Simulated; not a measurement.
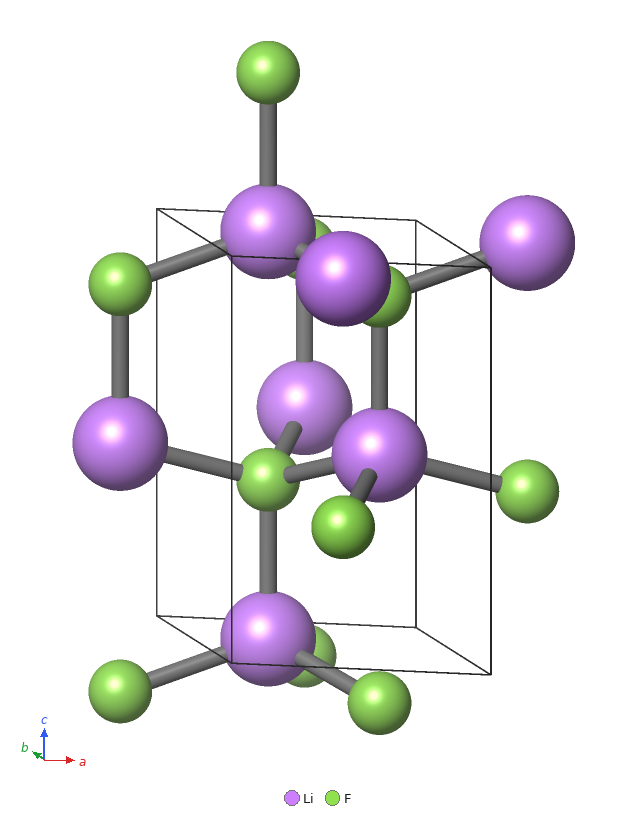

An orthographic ball-and-stick view of the structure, slightly off an axis. The frame is the conventional unit cell; atoms at its boundary are shown with their periodic copies. Atoms just outside the outline that bond to atoms inside are added.

LiF, wurtzite, space group P6_3mc (No. 186), a = 3.081 Å, b = 3.081 Å, c = 4.785 Å, α = 90.00°, β = 90.00°, γ = 120.00°. The cell started as a structure type filled with these elements by a generator (whether the compound takes this form wasn't checked). Earlier steps of the study may have refined or changed the cell and positions. It was run through an electronic-structure code as a DFT input.

This one geometry was computed with an electronic-structure code (DFT, plane waves, PAW) at six levels of theory: Hartree-Fock, r2SCAN, HSE06, dielectric-dependent PBE0 (fraction 1/eps_inf of PBE), LC-wPBE and LDA. It was relaxed beforehand with r2SCAN.

Which level gives the highest pressure at this volume, and what does that say about its equilibrium volume?

Highest: LC-wPBE (2.0 GPa), which points to the largest equilibrium volume. Lowest, with the smallest volume: LDA (-3.4 GPa). Levels within 0.5 GPa of each other can't be told apart.

How does the band gap change with the level of theory?

LDA: a gap of 7.53 eV, direct; r2SCAN: a gap of 8.58 eV, direct; HSE06: a gap of 10.03 eV, direct; dielectric-dependent PBE0 (fraction 1/eps_inf of PBE): a gap of 14.17 eV, direct; LC-wPBE: a gap of 15.72 eV, direct; Hartree-Fock: a gap of 19.85 eV, direct.

Collect the results in a table.

| level | cutoff (eV) | k-mesh of the run's cell | gap (eV) | pressure (GPa) |
| --- | --- | --- | --- | --- |
| Hartree-Fock | 420 | 6×6×4 | 19.85 | 0.1 |
| r2SCAN | 500 | 12×12×6 | 8.58 | 0.0 |
| HSE06 | 420 | 6×6×4 | 10.03 | 0.9 |
| dielectric-dependent PBE0 (fraction 1/eps_inf of PBE) | 420 | 6×6×4 | 14.17 | -1.4 |
| LC-wPBE | 420 | 6×6×4 | 15.72 | 2.0 |
| LDA | 420 | 12×12×6 | 7.53 | -3.4 |

Gaps are taken on the k-mesh, the band path or extra points of each run.

Time and hardware: 6 timed runs behind this (inputs of 4 atoms) took 2.6 to 38 s of wall time each (median 21 s), on 2 threads of Arm Neoverse V2. Among them: LDA single point, 2.6 s; r2SCAN single point, 5.3 s; LC-wPBE single point, 13 s; HSE06 single point, 29 s. Launch command: `dft run input.yaml --threads 2 --pin off --max-ram 2211MiB --backend cpu --events-out ev --progress --plain --runs-dir out`. This isn't a like-for-like benchmark. The hosts were shared, so the times are rough. The program was a development build.
